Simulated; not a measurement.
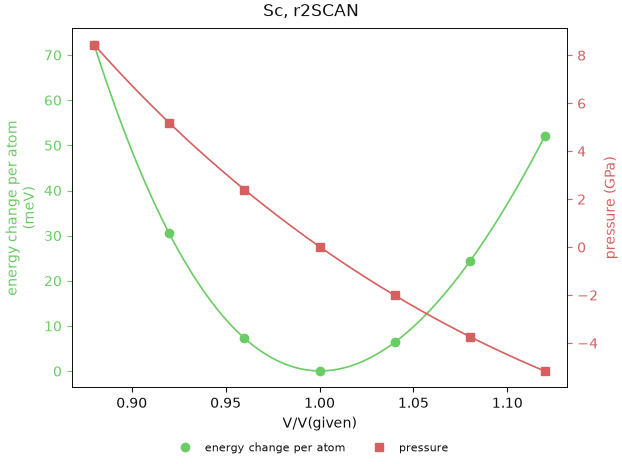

The figure shows the energy change per atom and pressure against V/V(given) for Sc, space group P6/mmm (No. 191).

Cell as given: a = 5.213 Å, b = 5.213 Å, c = 3.155 Å, α = 90.00°, β = 90.00°, γ = 120.00°; 3 atoms.

Method: plane-wave DFT, scalar-relativistic PAW made under PBE with cores redone for the functional, no dispersion; the given relaxed cell is scaled uniformly, energy at zero smearing counts from the unscaled cell, pressure at the given Fermi-Dirac smearing is positive in compression. Level: r2SCAN, spin-polarised. The state reached is ferromagnetic.

wave cutoff 500 eV; smearing width 0.05 eV; k mesh 8×8×11.

V(given) is 24.75 Å³/atom.

Question: How stiff is the solid, and where is its volume at rest?

Answer: A third-order Birch–Murnaghan fit gives V0 = 24.76 Å³/atom, B0 = 54.8 GPa.

Question: How does the pressure vary with V/V(given)?

Answer: It falls from 8.44 GPa at V/V(given) 0.88 to −5.17 GPa at 1.12, and changes sign near 1.00.

Note: search for a lower magnetic state is off.

Time and hardware: 7 timed runs behind this (r2SCAN equation of state; inputs of 3 atoms) took 18 to 37 s of wall time each (median 33 s), on 2 threads of Intel Xeon Platinum 8488C (Sapphire Rapids). The hosts were shared, and the program was a development build.
